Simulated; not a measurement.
## Run report: YbNi₂B₂C, density-of-states calculation (part 1 of 2)

The run: density-of-states calculation of YbNi₂B₂C (I4/mmm, 6 atoms in the cell). Method and program: DFT PBE, spin-orbit coupling, plane waves, PAW.

Figures and captions count atoms from 1; the log counts them from 0 in places.

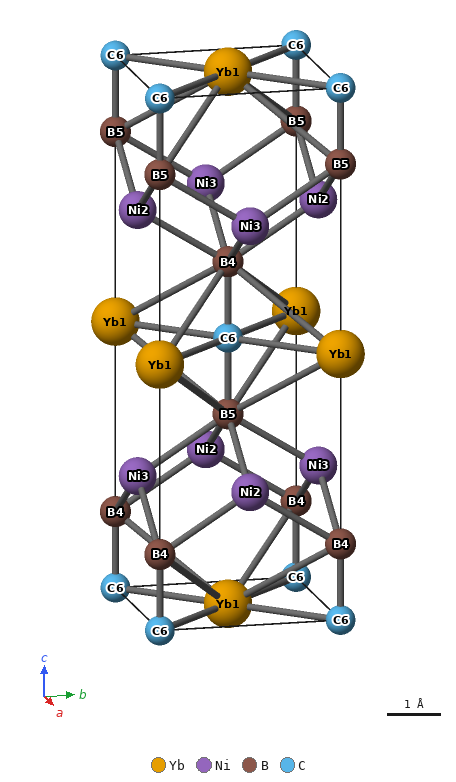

*The structure as given in the input (ball-and-stick view of the cell 2 times as large as that of the calculation, set on its symmetry axes, seen slightly off an axis; atoms are numbered from 1 in the order of the input).*

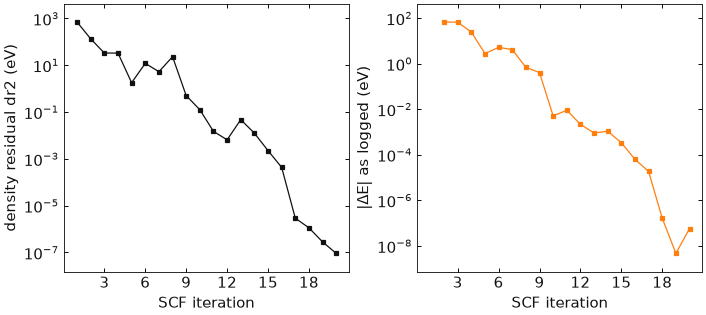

*Convergence of the self-consistent field: density residual dr2 and size of the energy change against the SCF iteration.*

The residual falls unevenly and jumps up by a factor of two or more 3 times on the way down.

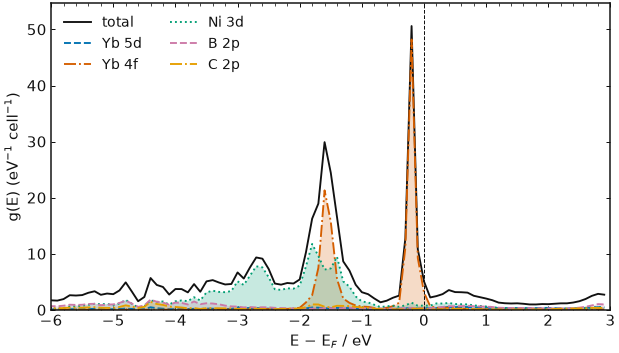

*Density of states (projected on Löwdin-orthogonalised atomic shells), with energies from the Fermi level.*

There are states at the Fermi level: a metal at this level of theory.

The input and output of the run follow.

### The input
```yaml
crystal:
  lattice:
    - [-1.7630993975, 1.7630993975, 5.1909766359]
    - [1.7630993975, -1.7630993975, 5.1909766359]
    - [1.7630993975, 1.7630993975, -5.1909766359]
  atoms:
    - { symbol: Yb, position: [0.5, 0.5, 0.0] }
    - { symbol: Ni, position: [0.75, 0.25, 0.5] }
    - { symbol: Ni, position: [0.25, 0.75, 0.5] }
    - { symbol: B, position: [0.1429733624, 0.1429733624, 0.0] }
    - { symbol: B, position: [0.8570266376, 0.8570266376, 0.0] }
    - { symbol: C, position: [0.0, 0.0, 0.0] }
basis:
  ecutwfc: 420
  ecutrho_ratio: 4
kpoints:
  mp_grid: { grid: [16, 16, 16] }
hamiltonian:
  xc: pbe
scf:
  occupations: { method: gaussian, width: 0.05 }
output:
  forces: true
  stress: true
  eigenvalues: true
  populations: true
  hubbard: { sites: [{ species: Yb, l: f }] }
  dos: { projected: true, de: 0.02 }
magnetization:
  noncollinear: true
  spin_orbit: true
```

Command:
```bash
dft run input.yaml --threads 4 --pin off --max-ram 10240MiB --backend cpu --events-out ev --progress --plain --runs-dir out
```

### Log
```
basis.fft_grid_basis auto: the FFT boxes are laid along the combinations [[1, 0, 1], [0, 1, 1], [0, 0, 1]] of the cell's own vectors, 3.526, 3.526 and 5.759 Å long. The dense box has 24×24×40 points. Along the cell's own vectors, as sized, it would have 40×40×40, 2.78 times as many. Of the 16 symmetry operations that the crystal satisfies within crystal.symmetry.tolerance (time reversal apart; of a slab, those that keep its plane) the dense box along the cell's own vectors carries 16, and the one as laid loses 12 of those. basis.fft_grid_basis: typed keeps the cell's own vectors: state it where this run's energies or levels are differenced outside the engine with another run's, or held beside a run that keeps those vectors.
Yb: projections on atomic orbitals take those of the free atom [Kr 4d10] 4f14 5s2 5p6 5d0 6s2, of charge +0.00 (hamiltonian.pseudopotentials.projection_atoms); the dataset's partial waves leave at most 1.3e-4 of an orbital's norm unspanned inside its sphere
Engine: dft, aarch64-unknown-linux-gnu
Pseudopotentials: kind: paw_fr
Pseudopotential: Yb, paw_fr, valence charge 24, recommended cutoff 420 eV (normal), Yb.paw#standard-fr
Pseudopotential: Ni, paw_fr, valence charge 18, recommended cutoff 420 eV (normal), Ni.paw#standard-fr
Pseudopotential: B, paw_fr, valence charge 3, recommended cutoff 420 eV (normal), B.paw#standard-fr
Pseudopotential: C, paw_fr, valence charge 4, recommended cutoff 420 eV (normal), C.paw#standard-fr
Functional definition: PBE
  parameter kappa = 0.804
  parameter beta = 0.06672455060314922
  exchange = pbe_x(kappa = kappa, mu = beta*pi^2/3)
  correlation = pbe_c(beta = beta)
non-collinear run that drives no moment, with spin-orbit: no starting moment large enough to seed its density (crystal.atoms[].spin), no starting occupations that ask for one, no magnetisation constraint and no magnetic field, so the semilocal B_xc is pinned to zero
Crystal: 6 atoms, lattice volume = 64.545 Å³
Basis set: ecut = 420 eV, 1289 PW (Γ), FFT grids on a1+a3, a2+a3, a3, exchange–correlation on 48×48×80 points (8 copies of the dense FFT grid, shifted against one another)
Bands: 84, of which v1, the nominal top of the filled ones, is band 70 counted from 1 (69 counted from 0)
Symmetry: 16 space group operations + 16 with time reversal
Magnetic group: BNS 139.532 (UNI 1192), of the structure as read, at distance tolerance 4.0e-5 Å
k-points: 349 of 4096
Projection manifold: j_resolved (fully-relativistic pseudo-atomic orbitals)
Non-local potential: Yb, projectors of the file, l = 0: 3, l = 1: 4, l = 2: 4, l = 3: 6
Non-local potential: Ni, projectors of the file, l = 0: 3, l = 1: 4, l = 2: 6, l = 3: 2
Non-local potential: B, projectors of the file, l = 0: 2, l = 1: 4, l = 2: 2
Non-local potential: C, projectors of the file, l = 0: 2, l = 1: 4, l = 2: 2
PAW form: soft (Blöchl's): semilocal exchange-correlation on the pseudo side does not see the compensation charge
PAW one-centre angular grid: Yb, 590 points (default); XC on 64 Gauss nodes
PAW one-centre angular grid: Ni, 590 points (default); XC on 64 Gauss nodes
PAW one-centre angular grid: B, 110 points (default); XC on 64 Gauss nodes
PAW one-centre angular grid: C, 110 points (default); XC on 64 Gauss nodes
Initial density: superposition of atomic densities (chi_scale 0.1, normalization cell, long waves kept (reshape's long-wave potential 0.17 eV rms))
Initial wavefunctions: pseudopotential atomic-orbital guess
Functional: x = pbe(κ = 0.804, μ = 0.2195149727645171), c = pbe(β = 0.06672455060314922)
```

Timing: the PBE single point with spin-orbit coupling behind this (6 atoms in its input) needed 3.9 min on 4 threads of Arm Neoverse V2, with a peak memory of 2.7 GiB. The host was shared, and the program was a development build.
